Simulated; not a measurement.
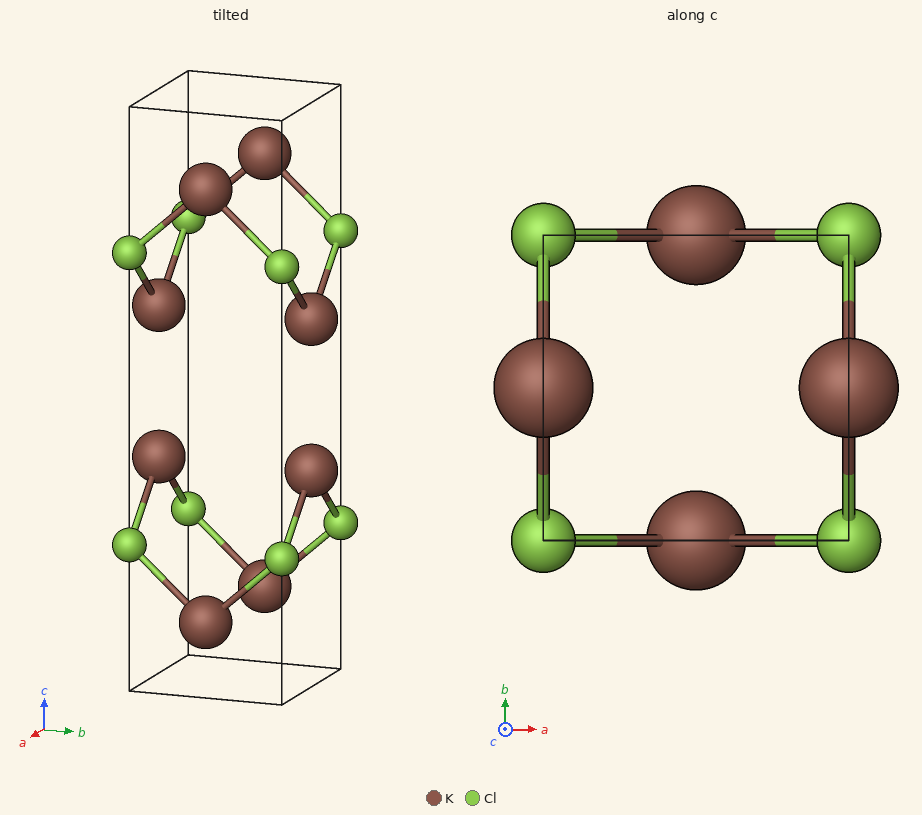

Ball-and-stick representation of a periodic structure, projected slightly off an axis and along the c axis. The frame is the conventional unit cell; atoms at its boundary are shown with their periodic copies. Cell: a = 4.55 Å, b = 4.55 Å, c = 16.75 Å, α = 90.00°, β = 90.00°, γ = 90.00°.

The cell started as a structure type filled with these elements by a generator (whether the compound takes this form wasn't checked). Earlier steps of the study may have refined or changed the cell and positions. It was run through an electronic-structure code as a DFT input.

### Describe the arrangement of the atoms.

The structure is one of K$_{2}$Cl. The structure has P4_2/mmc (No. 131) symmetry and a primitive tetragonal lattice. Counting shared atoms by their share gives 4 K, 2 Cl, or 6 atoms. K bonds to two Cl in a bent arrangement at about 3.0 Å. Cl bonds to four K in a distorted tetrahedral arrangement at about 3.0 Å. The contacts within bonding distance build K2Cl layers parallel to (001).

The numbers come from DFT PBEsol, scalar-relativistic, plane waves, PAW, using plane waves up to 420 eV, an 8×8×4 mesh of k-points, Gaussian smearing of 0.1 eV, no spin polarisation.

### What does the calculation say: metal or gapped?

No gap: in this calculation bands cross the Fermi level.

### List the Bader charges.

K +0.45 e; Cl -0.91 e.

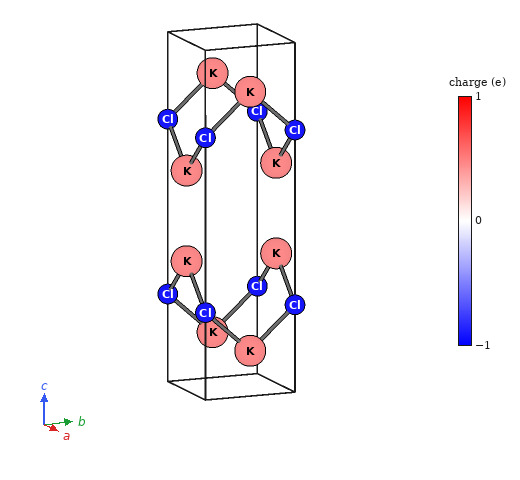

The atoms coloured by those charges. The run's cell of 6 atoms is drawn.

### Does this geometry sit at a stationary point of the energy?

No. The largest force is 0.10 eV/Å, on K. The pressure is -0.4 GPa, so the cell would contract.

Cost: the PBEsol single point behind this (6 atoms in its input) took 74 s of wall time on one thread of Intel Xeon 6975P-C (Granite Rapids), with a peak memory of 1.3 GiB. Launch command: `dft run input.yaml --threads 1 --pin off --max-ram 2048MiB --backend cpu --events-out ev --progress --plain --runs-dir out`. The host was shared, and the program was a development build.
